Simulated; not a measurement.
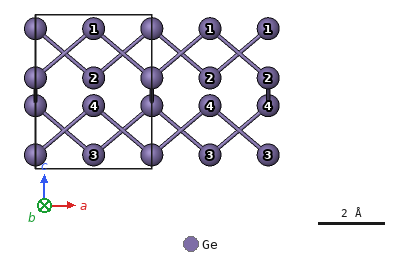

Starting structure of a crystal of Ge (built on the black phosphorus_64 type) (coarse preliminary run). The picture is a ball-and-stick view of the conventional cell (2 times the calculation's cell), repeated 2 × 1 × 1 with one cell outlined, seen along the b axis. Lengths and directions refer to the drawn axes.

Case: black phosphorus type (Cmce, No. 64).

Method: DFT PBE, scalar-relativistic, plane waves, PAW.

The input:
```yaml
crystal:
  lattice:
    - [1.7853927867, -5.6636327071, 0.0]
    - [1.7853927867, 5.6636327071, 0.0]
    - [0.0, 0.0, 4.7250878585]
  atoms:
    - { symbol: Ge, position: [0.098, 0.902, 0.91] }
    - { symbol: Ge, position: [0.598, 0.402, 0.59] }
    - { symbol: Ge, position: [0.902, 0.098, 0.09] }
    - { symbol: Ge, position: [0.402, 0.598, 0.41] }
basis:
  ecutwfc: 420
kpoints:
  mp_grid: { grid: [6, 6, 4] }
hamiltonian:
  xc: pbe
scf:
  occupations: { method: gaussian, width: 0.1 }
  lower_state_search: "off"
output:
  forces: true
  stress: true
  eigenvalues: true
relax:
  adjacent_minimum: "off"
  f_tol: 0.04
  max_steps: 70
  cell: { stress_tol: 0.4 }
```

### Predict the outcome.

The largest moves relative to the cell, 0.46 Å, are those of Ge1, Ge2, Ge3 and Ge4. Ge4 goes along [0 2 −1]. The drawn cell changes as follows: a 3.571 → 5.049 Å (+41.4 %), b 11.327 → 8.476 Å (−25.2 %), c 4.725 → 4.040 Å (−14.5 %); the volume changes by −9.5 %. Among the contacts that change: Ge1–Ge4 4.176 → 2.634 Å, Ge1–Ge2 2.340 → 2.732 Å, Ge1–Ge3 2.377 → 2.728 Å. New near contacts form: Ge1–Ge4 (4.18 → 2.63 Å), Ge2–Ge3 (4.18 → 2.63 Å). Bond angles that change, for instance: Ge2–Ge1–Ge2 99.5° → 135.1°, Ge2–Ge1–Ge3 103.4° → 97.9°. The space group stays Cmce (No. 64). The energy falls by 1.908 eV per cell of the calculation in 18 accepted moves (22 points after the start). The largest force component goes from 1.3 to 0.011 eV/Å. Pressure: 9.71 GPa at the start and −0.19 GPa at the end. The line search rejected the trial step at point 15 of the run, counted from 0. At 3 points the geometry stayed and the basis and grid were re-selected for the new cell (energy shift of 60.0 meV per cell of the calculation at most each time). The run took roughly 60 core-seconds on a shared host.

Final geometry:

```
CELL_PARAMETERS angstrom
2.52458 -4.23780 0.00000
2.52458 4.23780 0.00000
0.00000 0.00000 4.04009
ATOMIC_POSITIONS crystal
Ge 0.15024 0.84976 0.87913
Ge 0.65024 0.34976 0.62087
Ge 0.84976 0.15024 0.12087
Ge 0.34976 0.65024 0.37913
```

After the run, drawn alike:

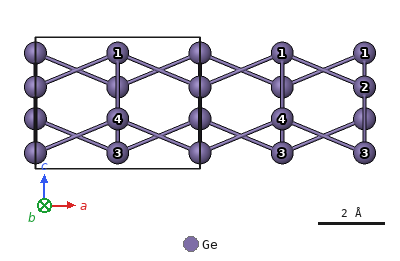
